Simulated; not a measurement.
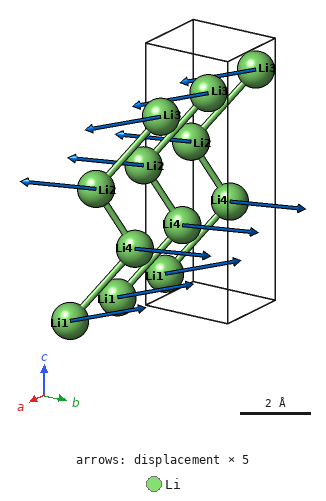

A relaxation of crystalline Li (built on the iodine_64 type) (coarse preliminary run). The starting structure is drawn; blue arrows show the displacements (the part carried along by the change of the cell is left out), 5 times their true length.

A ball-and-stick model of the cell of the calculation, repeated 3 × 1 × 1 with one cell outlined, seen slightly off an axis.

Case: iodine type (Cmce, No. 64).

Level of theory: DFT PBE, scalar-relativistic, plane waves, PAW.

Input
```yaml
crystal:
  lattice:
    - [2.8837548802, -1.9059413716, 0.0]
    - [2.8837548802, 1.9059413716, 0.0]
    - [0.0, 0.0, 7.7748098494]
  atoms:
    - { symbol: Li, position: [0.85, 0.15, 0.117] }
    - { symbol: Li, position: [0.65, 0.35, 0.617] }
    - { symbol: Li, position: [0.15, 0.85, 0.883] }
    - { symbol: Li, position: [0.35, 0.65, 0.383] }
basis:
  ecutwfc: 420
kpoints:
  mp_grid: { grid: [6, 6, 2] }
hamiltonian:
  xc: pbe
scf:
  occupations: { method: gaussian, width: 0.1 }
  lower_state_search: "off"
output:
  forces: true
  stress: true
  eigenvalues: true
relax:
  adjacent_minimum: "off"
  f_tol: 0.04
  max_steps: 70
  cell: { stress_tol: 0.4 }
```

**What did the optimiser do to the structure, and how much energy did it gain?**

After 7 accepted moves (8 points after the start) the energy has fallen by 227 meV per atom. The largest force component goes from 0.75 to 0.00082 eV/Å. Pressure: −0.21 GPa at the start and 0.17 GPa at the end. The SCF was repeated once at an unchanged geometry on a basis and grid sized afresh for the cell, which shifted the energy by 0.2 meV per atom at most. The largest moves relative to the cell, 0.45 Å, are those of Li1, Li2, Li3 and Li4. Li4 goes roughly along [−1 1 0]. Cell: a = b 3.457 → 3.197 Å (−7.5 %), c 7.775 → 7.812 Å (+0.5 %), γ 66.9° → 89.4°. Volume −6.6 %. Among the contacts that change: Li1–Li3 2.149 → 2.979 Å, Li1–Li4 3.549 → 2.997 Å, Li1–Li3 (another image) 3.494 → 2.996 Å, Li1–Li3 (another image) 3.230 → 2.977 Å. Among the angles between lasting bonds that change: Li3–Li1–Li4 105.2° → 81.9°, Li4–Li1–Li4 85.3° → 98.0°, Li3–Li1–Li4 169.5° → 180.0°. The space group (tolerance 0.01 Å) goes from Cmce (No. 64) to Fmmm (No. 69).

Limits of the set-up: the k-point mesh may be coarse for a cell with partly filled bands.

Run time: the PBE cell relaxation behind this (4 atoms in its input) took 12 s of wall time on one thread (processor not recorded). The program was a development build.
